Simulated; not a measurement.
System: Pt.

Calculation: a formula put on the sites of a structure type, uncorrected energy per atom over the elements' standard states (H N O F Cl as gases), plane-wave PAW DFT, cell and atoms relaxed at 0 K and 0 GPa, spin start parallel or as listed, metals to 4 meV/atom. Level: PBE, no spin polarisation.

```tsv
setting	value
wave cutoff	420 eV
```

The names give the starting types; a cell can relax into another structure.

What does the calculation give for the energy above the element's standard state of each starting structure type? The cases: C type; omega type; diamond type; Bi type.

The lowest is Bi type, at 0.009 eV/atom; the next, C type, is 0.061 eV/atom higher.

```
starting structure type  energy above the element's standard state (eV/atom)  volume per atom (Å³)  final space group number
                 C type                                                0.070                 16.02                       166
             omega type                                                0.154                 16.03                       191
           diamond type                                                1.079                 24.07                       227
                Bi type                                                0.009                 15.82                       139
```

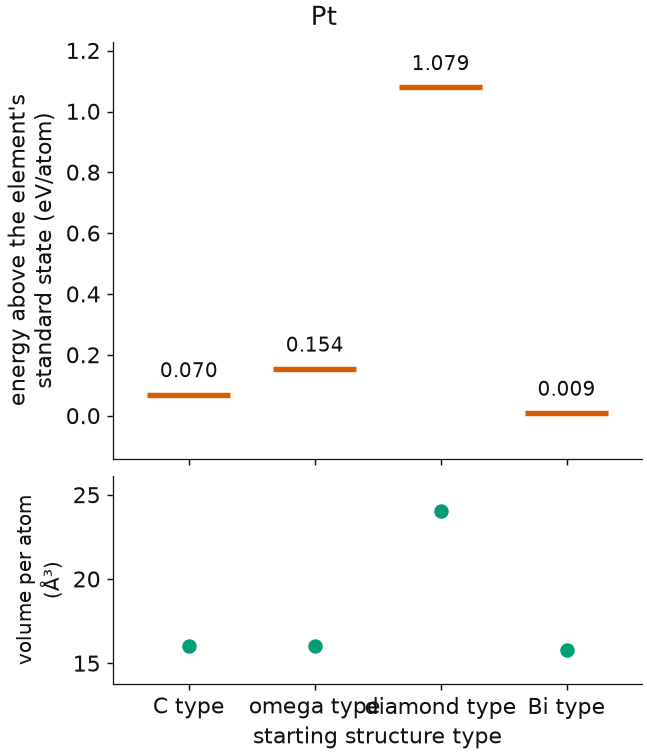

Time and hardware: 4 timed runs behind this (PBE cell relaxation) needed 45 s to 3.3 min of wall time each, on 1 to 4 threads (processor not recorded). The program was a development build.
